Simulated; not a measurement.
System: Rh.

Method: a formula put on the sites of a structure type, uncorrected energy per atom over the elements' standard states (H N O F Cl as gases), plane-wave PAW DFT, cell and atoms relaxed at 0 K and 0 GPa, spin start parallel or as listed, metals to 4 meV/atom. Level: PBE, no spin polarisation.

```json
{"setting": "wave cutoff", "value": "420 eV"}
```

The names give the starting types; a cell can relax into another structure.

Describe the result: the energy above the element's standard state of each starting structure type. The cases: K type; trigonal selenium type; P type; O type; C type.

The same space group, volume and energy are reached by P type and trigonal selenium type (No. 221). The lowest is O type, at 0.175 eV/atom; the next, C type, is 0.173 eV/atom higher. In rising order: O type (0.175), C type (0.348), K type (0.611), trigonal selenium type (0.795), P type (0.796), in eV/atom. The volume per atom, in Å³, is 16.46 for K type, 16.30 for trigonal selenium type, 16.30 for P type, 14.63 for O type and 15.46 for C type. The final space group number is 123 for K type, 221 for trigonal selenium type, 221 for P type, 166 for O type and 139 for C type.

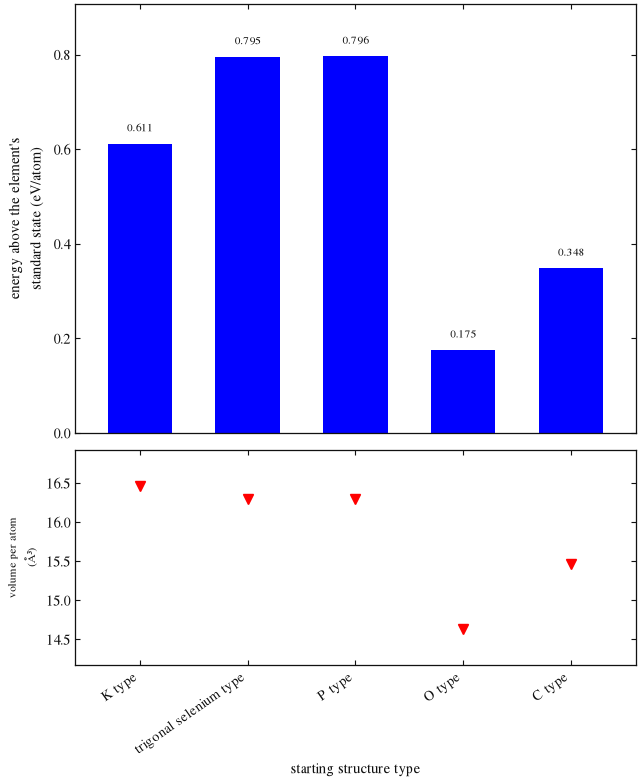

Timing: 5 timed runs behind this (PBE cell relaxation) took 33 s to 2.5 min of wall time each (median 40 s), on one thread (processor not recorded). The program was a development build.
